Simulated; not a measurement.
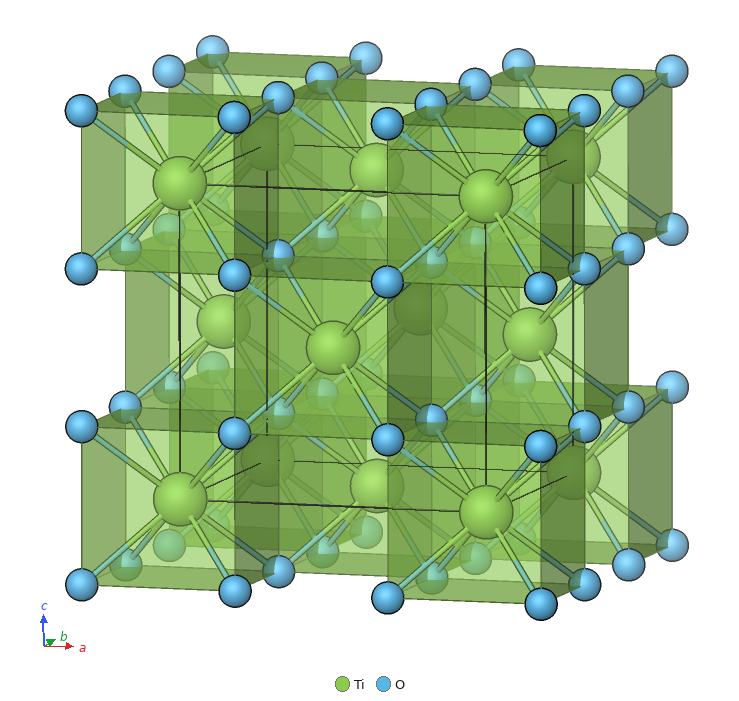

Figure: polyhedral view slightly off an axis. The edges of the drawn cell (a repeat of the simulation cell) are marked. Some atoms of the next cells are drawn as well.

TiO2, a = 4.80 Å, b = 4.80 Å, c = 4.80 Å, α = 90.29°, β = 90.29°, γ = 90.29°.

Method: DFT, r2SCAN, plane waves, PAW; E_cut = 500 eV, k-points about 0.23 Å⁻¹ apart, no spin polarisation.

Question: What does the calculation say: metal or gapped?

Answer: A semiconductor at this level, with a gap of 1.51 eV, indirect; the smallest direct gap is 2.20 eV.

Question: What is the pressure at this volume?

Answer: The computed pressure is -0.4 GPa (stretched: it would shrink).

The structure was taken from a structure type filled with these elements by a generator (whether the compound takes this form wasn't checked). The cell was then strained or its atoms displaced on purpose. An electronic-structure calculation with the program was run on it.

Run time: the r2SCAN single point behind this (3 atoms in its input) took 2.2 s of wall time on 4 threads (processor not recorded). The program was a development build.
